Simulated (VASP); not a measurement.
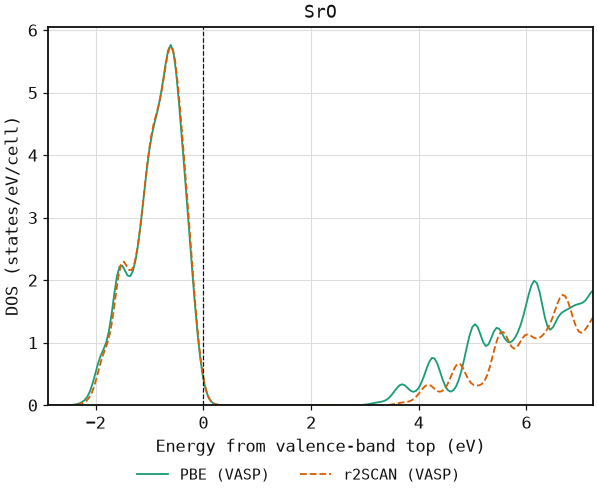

Total densities of states of SrO, space group R-3m, 2 atoms in the cell, rocksalt type, epitaxial (111) strain +2.0%, by two methods on the same cell. The curves are built from the levels of the k mesh with Gaussians 0.3 eV wide, which also blur the band edges. Each is counted from its own valence-band top.

### How do the methods compare?

PBE (VASP) gives a gap of 3.23 eV and r2SCAN (VASP) gives a gap of 3.70 eV.

Settings. PBE (VASP): DFT, PBE, plane waves, PAW, 8×8×8 k mesh, 520 eV cutoff (VASP 6.6.1). r2SCAN (VASP): DFT, r2SCAN, plane waves, PAW, 8×8×8 k mesh, 520 eV cutoff, Gaussian smearing of 0.01 eV (VASP 6.6.1).

Time and hardware: of two timed runs behind this (inputs of 2 atoms), the shorter took 34 s of wall time and the longer 1.8 min, on one MPI rank of Intel Xeon Platinum 8488C. The hosts were shared with other jobs, which can slow a run.
